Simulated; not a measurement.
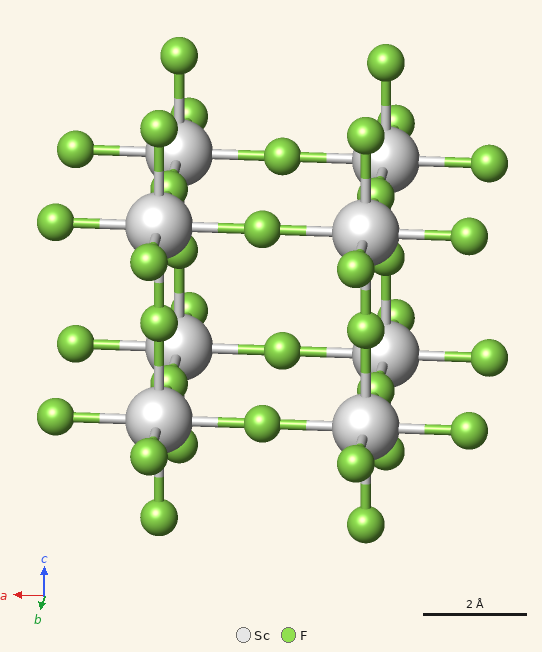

The starting point is crystalline ScF$_{3}$ (built on the ReO3 type). A ball-and-stick model of the cell of the calculation, seen from a free direction.

All numbers below come from an electronic-structure code, DFT PBE, spin-orbit coupling, plane waves, PAW. Set-up: plane-wave cutoff 420 eV; k-point mesh 6 × 6 × 6; occupations gaussian; smearing width 0.05 eV; spin-orbit.

The variant: All lengths are scaled by +1.3 % (volume +4.0 %), the atoms keeping their fractional coordinates. No relaxation follows.

> What does the calculation give for the changed structure?

Energy change: +7.0 meV per atom. Pressure: 0.0 GPa before, −3.2 GPa after. All forces vanish by symmetry. Some distances before and after: F–Sc 2.032 → 2.058 Å. The space group stays Pm-3m (No. 221).

Of two timed runs behind this (PBE single point with spin-orbit coupling; inputs of 4 atoms), the shorter took 5.9 s of wall time and the longer 6.9 s, on 4 threads of Arm Neoverse N1. The hosts were shared, so the times are rough. The program was a development build.
